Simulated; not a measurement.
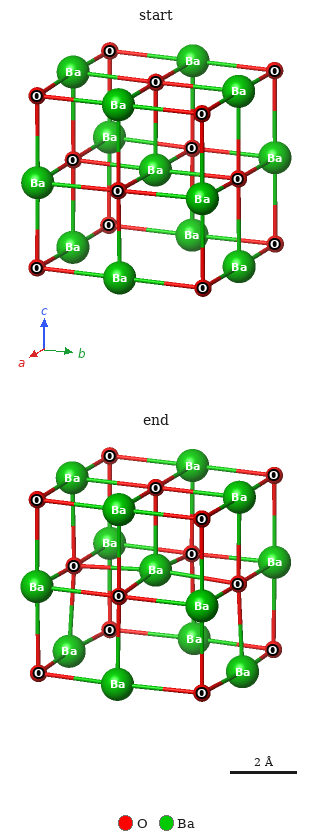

The structure of a defect cell of composition O31Ba32 before (top) and after (bottom) a relaxation, at one scale.

A ball-and-stick model of the atoms within 5.0 Å of the atom that moves most (axes of the cell of the calculation (origin shifted)), seen slightly off an axis.

Computed with DFT, PBEsol, PAW, plane waves. Settings: plane-wave cutoff 420 eV; k-point mesh 1 × 1 × 1; mesh shifted by (0.25, 0.25, 0.25); collinear spin; atoms relaxed in a fixed cell; force threshold 0.03 eV/Å; at most 80 steps.

What changed between the two?

The atom that moves furthest is a Ba atom (0.16 Å along +c). Largest moves by element: Ba 0.16 Å, O 0.06 Å. The cell stays as it was. Near-neighbour distances that change, for instance: Ba–O 2.779 → 2.608 Å, Ba–O 2.818 → 2.750 Å, Ba–O 2.681 → 2.748 Å, Ba–O 2.780 → 2.725 Å. Among the angles between lasting bonds that change: O–Ba–O 179.2° → 173.6°, O–Ba–O 88.6° → 93.0°, O–Ba–O 90.0° → 93.5°. The energy falls by 0.517 eV per cell of the calculation in 3 geometry steps. The largest force component goes from 0.99 to 0.027 eV/Å. The program noted that the starting moments weren't kept.

Run time: the PBEsol relaxation behind this (63 atoms in its input) took 5.4 s on one NVIDIA GB200 GPU, with 8 threads of Arm Neoverse V2. The command was `dft run in.yaml --threads 8 --pin off --max-ram 118750MiB --runs-dir r --events-out ev --progress --plain --backend cuda --devices 0, --max-vram 170GiB`. The host was shared with other jobs. The program was a development build.
